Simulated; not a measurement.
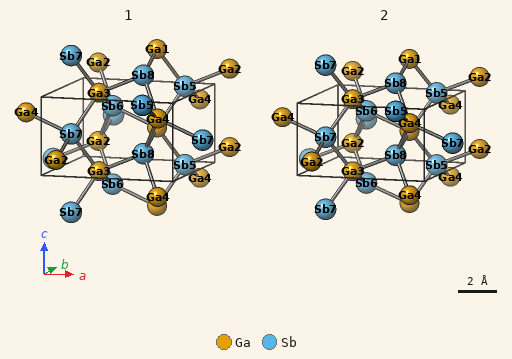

Two geometries of a crystal of GaSb (a generated structure, set up in P4_12_12) (coarse preliminary run), drawn at one scale. One is the start of a relaxation, the other its converged end. The picture is a ball-and-stick view of the cell of the calculation, seen slightly off an axis.

The calculation used DFT PBE, scalar-relativistic, plane waves, PAW. Set-up: plane-wave cutoff 420 eV; k-point mesh 4 × 4 × 4; occupations gaussian; smearing width 0.1 eV; no spin polarisation; cell and atoms relaxed; force threshold 0.04 eV/Å; at most 70 steps.

> Which of the two is the end point?

Structure 1 is the relaxed one. The energy falls by 125 meV per atom in 3 accepted moves (4 points after the start). The largest force component goes from 0.092 to 0.027 eV/Å. Pressure: 9.66 GPa at the start and −0.10 GPa at the end. At 1 point the geometry stayed and the basis and grid were re-selected for the new cell (energy shift of 1.0 meV per atom at most each time). The largest moves relative to the cell, 0.042 Å, are those of Sb5, Sb6, Sb7 and Sb8. Sb8 goes along [1 −1 0]. Largest moves by element: Sb 0.042 Å, Ga 0.020 Å. The drawn cell changes as follows: a = b 7.194 → 7.442 Å (+3.4 %), c 3.928 → 4.272 Å (+8.8 %); the volume changes by +16.4 %. Near-neighbour distances that change, for instance: Ga1–Sb5 2.561 → 2.717 Å, Ga1–Sb6 2.626 → 2.750 Å. Among the angles between lasting bonds that change: Sb6–Ga2–Sb6 100.2° → 103.7°, Ga2–Sb6–Ga2 100.2° → 103.7°, Sb5–Ga2–Sb6 97.7° → 95.2°. The space group stays P4_12_12 (No. 92). The run took 2.1 min on 1 thread of Arm Neoverse V2, on a shared host, peak memory 0.53 GiB.

Limits of the set-up: the k-point mesh may be coarse for a cell with partly filled bands.
